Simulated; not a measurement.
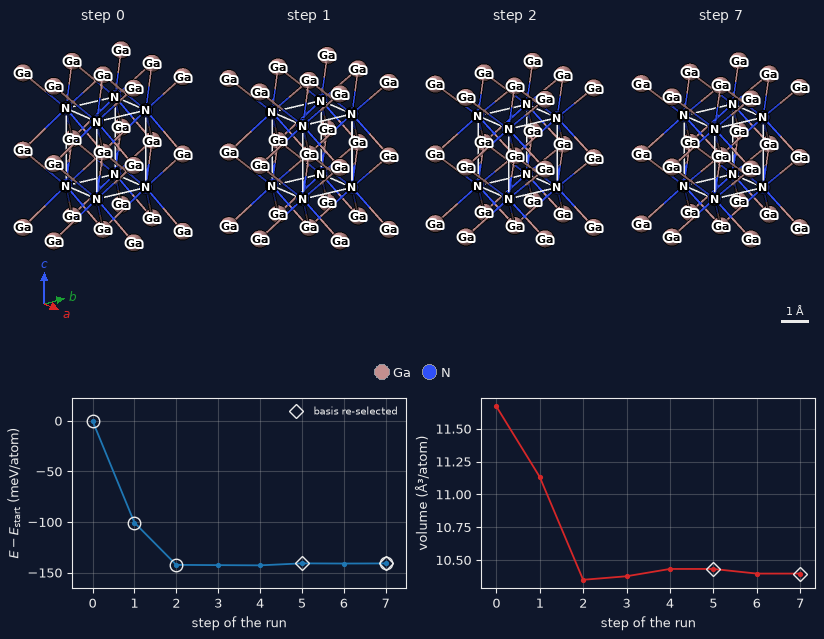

Frames of a relaxation of a crystal of GaN (a generated structure, set up in P-6m2) (coarse preliminary run), marked on the history of the run. The picture is a ball-and-stick view of the cell of the calculation, seen slightly off an axis.

Computed with DFT PBE, scalar-relativistic, plane waves, PAW. Settings: plane-wave cutoff 420 eV; k-point mesh 6 × 6 × 6; occupations gaussian; smearing width 0.1 eV; no spin polarisation; cell and atoms relaxed; force threshold 0.04 eV/Å; at most 70 steps.

Describe the path.

The atoms keep their places relative to the cell (all moves are under 0.005 Å). The drawn cell changes as follows: a = b 3.023 → 2.996 Å (−0.9 %), c 2.949 → 2.676 Å (−9.3 %); the volume changes by −10.9 %. Some distances before and after: Ga–N 2.285 → 2.187 Å. Among the angles between lasting bonds that change: Ga–N–Ga 80.4° → 75.4°, N–Ga–N 80.4° → 75.4°, N–Ga–N 82.8° → 86.5°. The space group stays P-6m2 (No. 187). The energy falls by 141 meV per atom in 5 accepted moves (7 points after the start). All forces vanish by symmetry, so only the cell relaxes. Pressure: −15.83 GPa at the start and 0.00 GPa at the end. The SCF was repeated twice at an unchanged geometry on a basis and grid sized afresh for the cell, which shifted the energy by 2.0 meV per atom at most. The run took 6.3 s on 1 thread of Intel(R) Xeon(R) Platinum 8488C (Sapphire Rapids), with other jobs on the host, peak memory 0.36 GiB. Energy changes below include the shifts from bases selected anew. From step 0 to 1: volume −4.6 %, energy −100 meV per atom. From step 1 to 2: volume −7.0 %, energy −41.7 meV per atom. From step 2 to 7: volume +0.5 %, energy +1.4 meV per atom.
